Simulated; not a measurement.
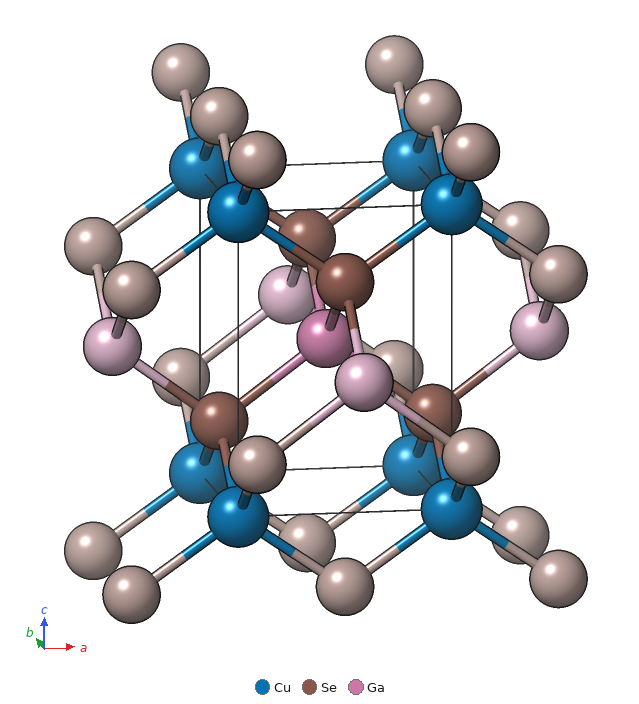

A ball-and-stick rendering, viewed slightly off an axis. Thin lines show the conventional unit cell, with boundary atoms drawn in all their periodic places. Outside the box, the atoms bonded to those within are drawn, in fainter colours.

GaCuSe$_{2}$, space group P-4m2 (No. 115), a = 3.931 Å, b = 3.931 Å, c = 5.642 Å, α = 90.00°, β = 90.00°, γ = 90.00°. The model was built from a structure type filled with these elements by a generator (whether the compound takes this form wasn't checked). Earlier steps of the study may have refined or changed the cell and positions. An electronic-structure calculation with the program was run on it.

This one geometry was computed with an electronic-structure code (DFT, plane waves, PAW) at four levels of theory: PBE0, HSE06, r2SCAN and PBE with spin-orbit coupling. It was relaxed beforehand with r2SCAN.

**Which level gives the highest pressure at this volume, and what does that say about its equilibrium volume?**

Highest: PBE with spin-orbit coupling (2.6 GPa), which points to the largest equilibrium volume. Lowest, with the smallest volume: r2SCAN (0.0 GPa). Levels within 0.5 GPa of each other can't be told apart.

**How does the band gap change with the level of theory?**

PBE with spin-orbit coupling: a gap of 0.07 eV, direct; r2SCAN: a gap of 0.23 eV, direct; HSE06: a gap of 0.97 eV, direct; PBE0: a gap of 1.61 eV, direct.

**Collect the results in a table.**

| level | cutoff (eV) | k-mesh of the run's cell | gap (eV) | pressure (GPa) |
| --- | --- | --- | --- | --- |
| PBE0 | 420 | 4×4×4 | 1.61 | 0.8 |
| HSE06 | 420 | 4×4×4 | 0.97 | 1.0 |
| r2SCAN | 500 | 6×6×4 | 0.23 | 0.0 |
| PBE with spin-orbit coupling | 420 | 6×6×4 | 0.07 | 2.6 |

Gaps are taken on the k-mesh, the band path or extra points of each run.

Timing: 4 timed runs behind this (inputs of 4 atoms) needed 15 s to 2.4 min of wall time each, on 2 threads (processor not recorded). Of these: r2SCAN single point, 15 s; PBE0 single point, 2.2 min; HSE06 single point, 2.4 min. Launch command: `dft run input.yaml --threads 2 --pin off --max-ram 2211MiB --backend cpu --events-out ev --progress --plain --runs-dir out`. This isn't a like-for-like benchmark. The program was a development build.
